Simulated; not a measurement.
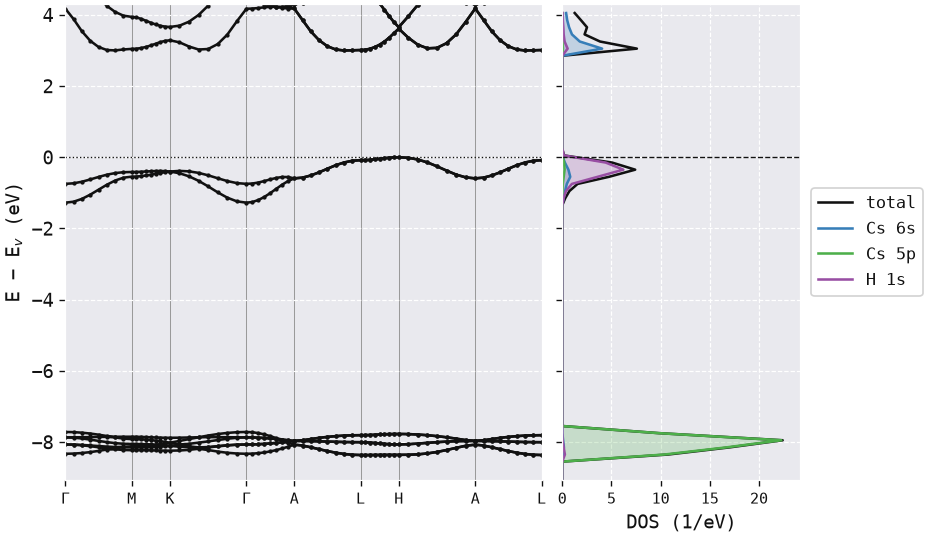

Band structure and density of states of CsH, space group P6_3/mmc, 4 atoms in the cell. Computed with an electronic-structure code: DFT, PBE, all-electron LAPW, scalar-relativistic, no spin polarisation, 12×12×6 k mesh. Energies are counted from the top of the valence band. The path runs straight from each named point to the next. The partial curves are projected on atomic shells; they sum to less than the total at higher energies, where shells without a projector contribute.

A semiconductor. The gap along this path is 3.00 eV and indirect, from the valence-band top at H to the conduction-band bottom between A and L; the smallest direct gap is 3.09 eV, at L. Two bands meet at the valence-band top at H: it is doubly degenerate (spin aside). The top valence band spans 0.7 eV and the lowest conduction band 1.2 eV. The direct gaps are 3.69 eV at K, 3.61 eV at H and 3.09 eV at L.

The run behind this (4 atoms in its input) needed 38 s of wall time on one thread (processor not recorded). The program was a development build.
